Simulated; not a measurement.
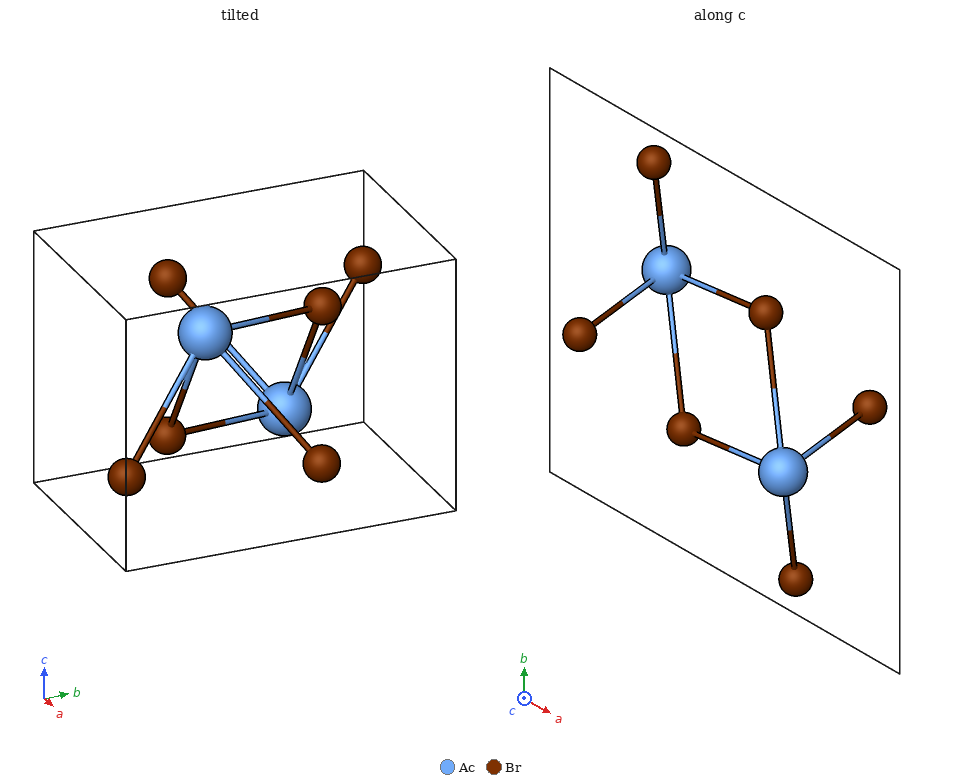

We look at a ball-and-stick model of the crystal slightly off an axis and along the c axis. The lines enclose the conventional unit cell; boundary atoms appear with their images.

Lattice parameters: a = 8.10 Å, b = 8.10 Å, c = 4.69 Å, α = 90.00°, β = 90.00°, γ = 120.00°.

Bonds shown: Ac–Br up to 4.02 Å (cut-off distances).

> What is the formula unit?

AcBr3. The cell holds 2 Ac, 6 Br, counting shared atoms by their share.

> Identify the space group.

P6_3/m (No. 176), with Ac on 2c and Br on 6h.

> What kind of network do the bonds form?

The bonds build a three-dimensional framework.

The model was built from a structure type known for this compound. It was relaxed at fixed volume with DFT PBE, spin-orbit coupling, plane waves, PAW.

The PBE fixed-volume relaxation with spin-orbit coupling behind this (8 atoms in its input) took 1.8 min of wall time on 8 threads (processor not recorded). The program was a development build.
